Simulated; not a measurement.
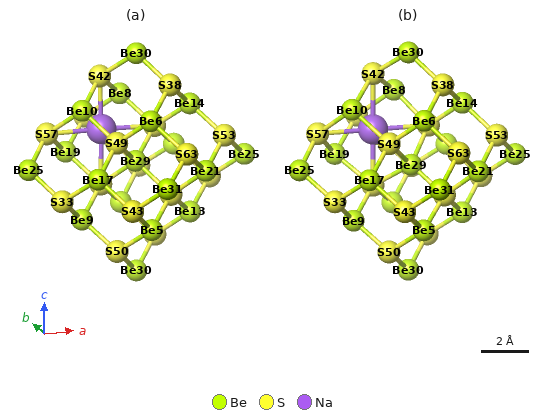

The structure of a defect cell of composition Be32S32Na (cell charge +1) before (left) and after (right) a relaxation, at one scale.

Style: ball-and-stick. Shown: the atoms within 5.0 Å of the atom that moves most (axes of the cell of the calculation (origin shifted)), slightly off an axis.

All numbers below come from DFT, PBEsol, PAW, plane waves. Set-up: plane-wave cutoff 420 eV; k-point mesh 1 × 1 × 1; mesh shifted by (0.25, 0.25, 0.25); no spin polarisation; atoms relaxed in a fixed cell; force threshold 0.03 eV/Å; at most 80 steps.

Question: What changed between the two?

Answer: The largest move is that of a Be atom, 0.23 Å roughly along [1 −1 −1]. By element the largest moves are Be 0.23 Å, S 0.14 Å, Na 0.02 Å. The lattice vectors keep their values. Near-neighbour distances that change, for instance: Be–Na 2.073 → 2.296 Å, Be–Na 2.114 → 2.295 Å, Be–S 2.151 → 1.993 Å, Be–S 2.067 → 2.216 Å. Bond angles that change, for instance: Be–S–Be 108.2° → 116.5°, Be–S–Be 109.2° → 116.5°, S–Be–S 107.3° → 113.1°. After 4 geometry steps the energy has fallen by 1.676 eV per cell of the calculation. The largest force component goes from 2 to 0.006 eV/Å.

Limits of the set-up: the cell is charged, on a uniform background, and energies carry no finite-size correction.

A run of the PBEsol relaxation behind this (65 atoms in its input) took 2.9 s on one NVIDIA GB200 GPU, with 8 threads of Arm Neoverse V2. Launch command: `dft run in.yaml --threads 8 --pin off --max-ram 118750MiB --runs-dir r --events-out ev --progress --plain --backend cuda --devices 0, --max-vram 170GiB`. The host was shared, and the program was a development build.
